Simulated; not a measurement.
Consider LaOF.

Input

```
crystal:
  lattice:
    - [4.0402892615, 0.0, 0.0]
    - [0.0, 4.0402892615, 0.0]
    - [0.0, 0.0, 6.0184610688]
  atoms:
    - { symbol: La, position: [0.5, 0.0, 0.2051379086] }
    - { symbol: La, position: [0.0, 0.5, 0.7948620914] }
    - { symbol: O, position: [0.0, 0.0, 0.0] }
    - { symbol: O, position: [0.5, 0.5, 0.0] }
    - { symbol: F, position: [0.5, 0.0, 0.6079495055] }
    - { symbol: F, position: [0.0, 0.5, 0.3920504945] }
basis:
  ecutwfc: 420
  ecutrho_ratio: 4
kpoints:
  mp_grid: { grid: [6, 6, 4] }
  band_path:
    path:
      - [[0.0, 0.0, 0.0], [0.0, 0.5, 0.0], [0.5, 0.5, 0.0], [0.0, 0.0, 0.0], [0.0, 0.0, 0.5], [0.0, 0.5, 0.5], [0.5, 0.5, 0.5], [0.0, 0.0, 0.5]]
      - [[0.0, 0.5, 0.0], [0.0, 0.5, 0.5]]
      - [[0.5, 0.5, 0.0], [0.5, 0.5, 0.5]]
    npoints: 10
hamiltonian:
  xc: pbe
scf:
  occupations: { method: gaussian, width: 0.05 }
  n_extra_bands: 42
output:
  forces: true
  stress: true
  eigenvalues: true
  populations: true
  hubbard: { sites: [{ species: La, l: f }] }
  dos: { projected: true, de: 0.02, nscf_kmesh: { grid: [9, 9, 6] } }
  bader: false
  write_density: true
  write_potential: true
  elf: true
  volumetric_format: npy
magnetization:
  noncollinear: true
  spin_orbit: true
checkpoint:
  read: start.run
  write: ck
  compress: false
  write_wavefunctions: false
  write_every: 100000
```

Run with:

```sh
dft run input.yaml --threads 4 --pin off --max-ram 8192MiB --backend cpu --events-out ev --progress --plain --runs-dir out
```

Below, planes, directions and counts refer to the conventional cell (a = 4.04 Å, b = 4.04 Å, c = 6.02 Å, α = 90.00°, β = 90.00°, γ = 90.00°).

Space group P4/nmm; started from the PbFCl prototype.

Theory: DFT PBE, spin-orbit coupling, plane waves, PAW.

Question: Predict the valence pseudo-density and electron localisation function between the atoms.

Answer: La–O (2.37 Å): the density is about 0.51 e/Å³ at the midpoint; the ELF peaks at about 0.80 in the valence shell of O, 0.6 Å from its nucleus, and drops to about 0.20 between the two atoms; a closed-shell, largely ionic contact.
La–F (2.42 Å): ρ at the midpoint is about 0.41 e/Å³, with its minimum of 0.35 e/Å³ about 1.3 Å from La; the ELF is about 0.20 at the midpoint: a largely ionic contact.

Question: Metal or insulator at this level of theory?

Answer: It is gapped, with a Kohn–Sham gap of 4.4 eV on the k-point mesh, an upper bound to the gap of this method.

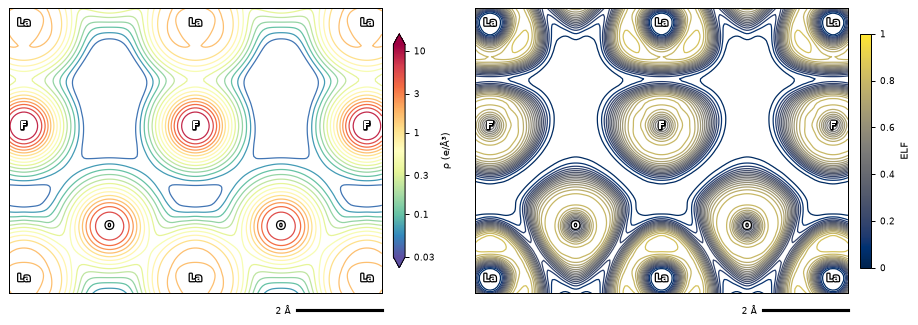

Computed valence pseudo-density and electron localisation function on the (010) plane of the conventional cell, in this order. 

The density is the valence pseudo-density of a PAW calculation; it isn't the true density close to the nuclei.

Time and hardware: the run behind this (6 atoms in its input, 2 SCF iterations) needed 1.7 min on 4 threads of Arm Neoverse V1, with a peak memory of 1.4 GiB. The host was shared with other jobs. The program was a development build.
